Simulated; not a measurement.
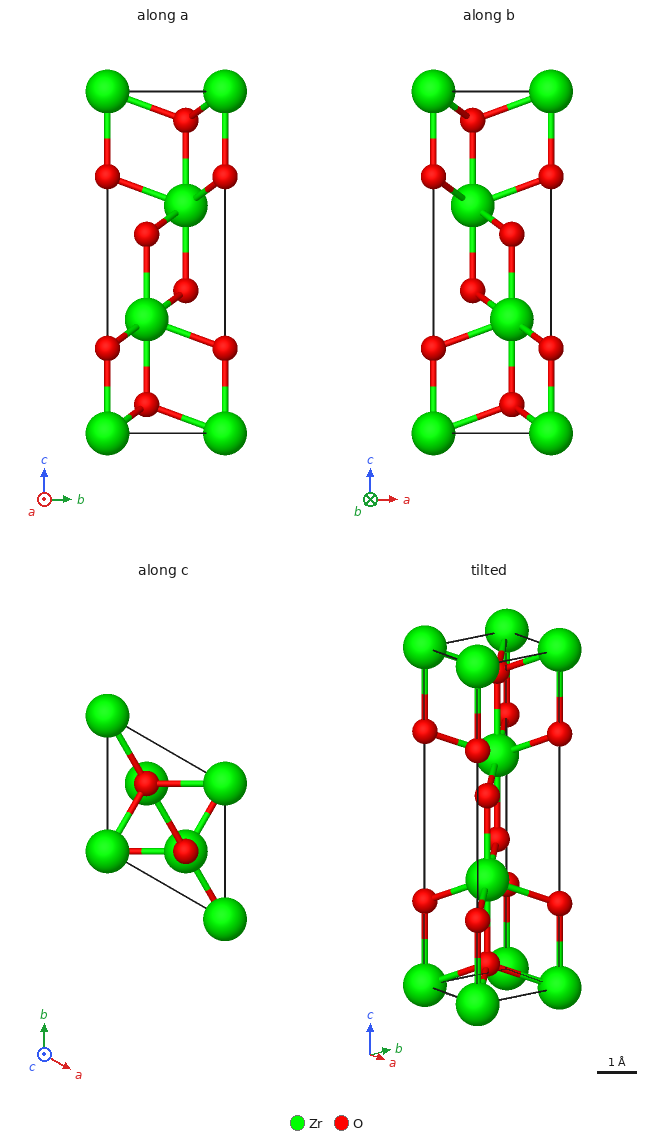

A ball-and-stick rendering, viewed along the a axis, along the b axis, along the c axis and slightly off an axis. The conventional unit cell is drawn as a box.

Lattice parameters: a = 3.554 Å, b = 3.554 Å, c = 8.952 Å, α = 90.00°, β = 90.00°, γ = 120.00°.

### Put the structure into a table of Wyckoff sites, with free fractional coordinates to two decimals.

Space group R-3m:H (No. 166).
| atom | site | x | y | z |
| --- | --- | --- | --- | --- |
| Zr | 3a | 0.00 | 0.00 | 0.00 |
| O | 6c | 0.00 | 0.00 | 0.25 |

Origin of the cell: a structure type filled with these elements by a generator (whether the compound takes this form wasn't checked). The cell was then strained or its atoms displaced on purpose. A calculation with the program used it as input.

Run time: the HSE06 single point behind this (3 atoms in its input) took 24 s (wall time) on 4 threads (processor not recorded). The program was a development build.
